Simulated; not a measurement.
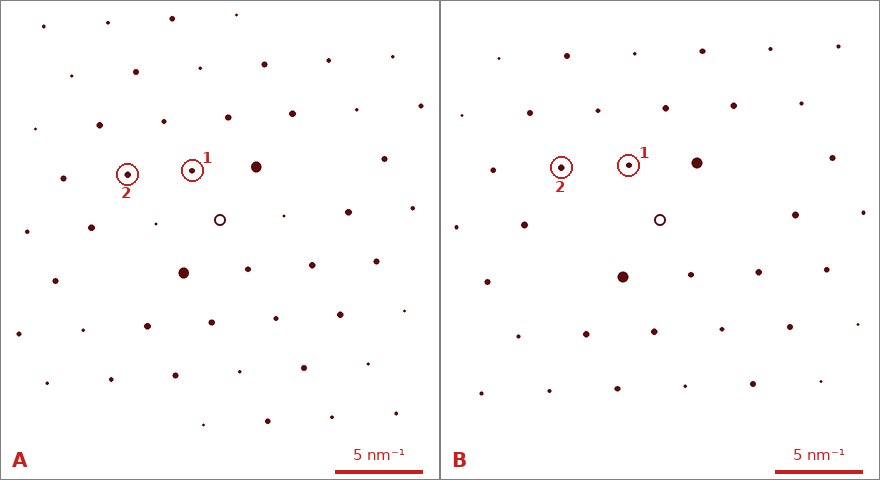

Kinematic electron diffraction patterns (300 kV, B = 0.5 Å², same scale) along [101] of the run's own cell, for the start and the end of one relaxation of MoS2 with the program, DFT PBE, scalar-relativistic, plane waves, PAW. k mesh 12×12×6. The start is a generated model structure, and the relaxation ends in the nearest stationary point of its symmetry, not necessarily the ground state. Spot 1 is 0 -1 0 and spot 2 is 1 -2 -1 in both.

Start structure:

```
Mo S
1.0
     3.54050    0.00000    0.00000
    -1.77025    3.06616    0.00000
     0.00000    0.00000    5.71156
Mo S
1 2
Direct
  0.00000 0.00000 0.00000
  0.33333 0.66667 0.25200
  0.66667 0.33333 0.74800
```

Q: Which pattern belongs to the start structure, and which to the relaxed one?

A: A is the start: its cell gives d(1) = 3.066 Å, d(2) = 1.691 Å and an angle of 34.2°. B is the relaxed structure, with d(1) = 2.766 Å (-9.8 %), d(2) = 1.554 Å (-8.1 %) and 32.6°.

Q: What did the relaxation do to the structure and the energy?

A: The volume changed by -3.5 % to 19.93 Å³ an atom; with the mean shift removed, the atoms moved by up to 0.12 Å relative to the cell; the space group stayed P-3m1 (No. 164); the free energy fell by 170 meV an atom. Relaxed cell: a = 3.193 Å, b = 3.193 Å, c = 6.772 Å, α = 90.00°, β = 90.00°, γ = 120.00°.

Run time: the PBE cell relaxation behind this (3 atoms in its input) took 1.7 min of wall time on 2 threads of Arm Neoverse V1, with a peak memory of 0.47 GiB. The command was `dft run input.yaml --threads 2 --pin off --max-ram 2662MiB --backend cpu --events-out ev --progress --plain --runs-dir out`. The host was shared with other jobs. The program was a development build.
